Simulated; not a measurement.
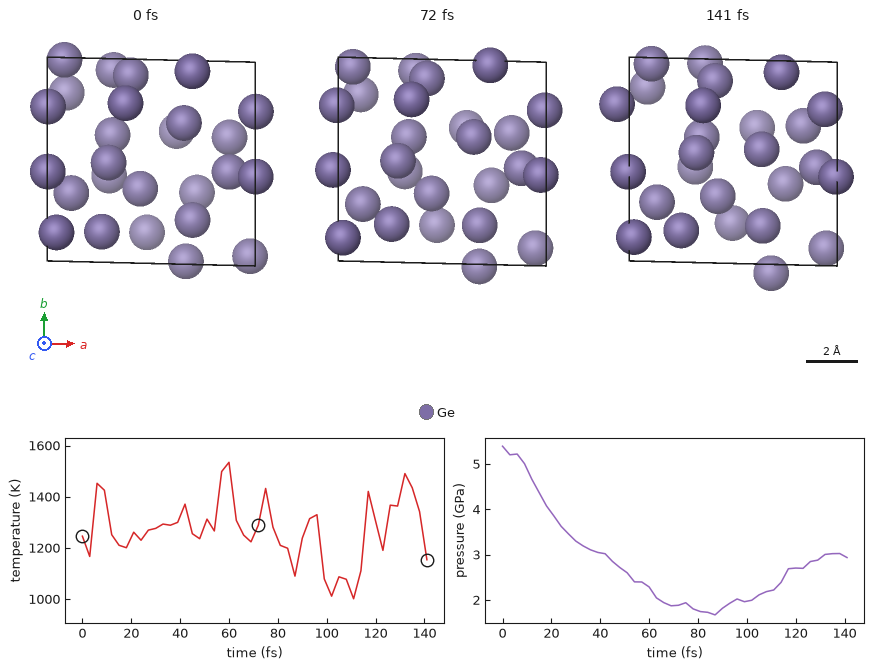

Molecular dynamics of an amorphous cell of composition Ge (24 atoms in the cell), 141 fs long. It starts from the last geometry of an earlier run, with fresh velocities. Frames and the history of the run. Style: spheres-only. Shown: the simulation cell, along the c axis.

Computed with an electronic-structure code, DFT PBE, scalar-relativistic, plane waves, PAW. Run with plane-wave cutoff 420 eV; k-point mesh 1 × 1 × 1; Fermi-Dirac smearing 0.112 eV; volume 0.92 times that of the reference crystal; set temperature 1300 K; time step 3 fs.

> Describe the run.

Root-mean-square distances from the starting positions over the second half, with the common drift of all atoms taken out: Ge 0.42 Å. The run lasts only 141 fs, too short to tell vibration from diffusion. Over the second half the temperature averages 1242 K (spread ±140 K). The potential energy in the second half lies on average 74.6 meV per atom below the first frame. The mean pressure there is 2.3 GPa.

Limits of the set-up: the periodic images lie only 7.9 Å apart, so the values are limited by the cell's size.

Cost: the PBE dynamics run behind this (24 atoms in its input) took 3.4 min (wall time) on 2 threads of AMD EPYC 9R14 (Zen 4), with a peak memory of 0.99 GiB. Launch command: `dft run input.yaml --threads 2 --pin off --max-ram 5120MiB --backend cpu --events-out ev --progress --plain --runs-dir out`. The host was shared with other jobs. The program was a development build.
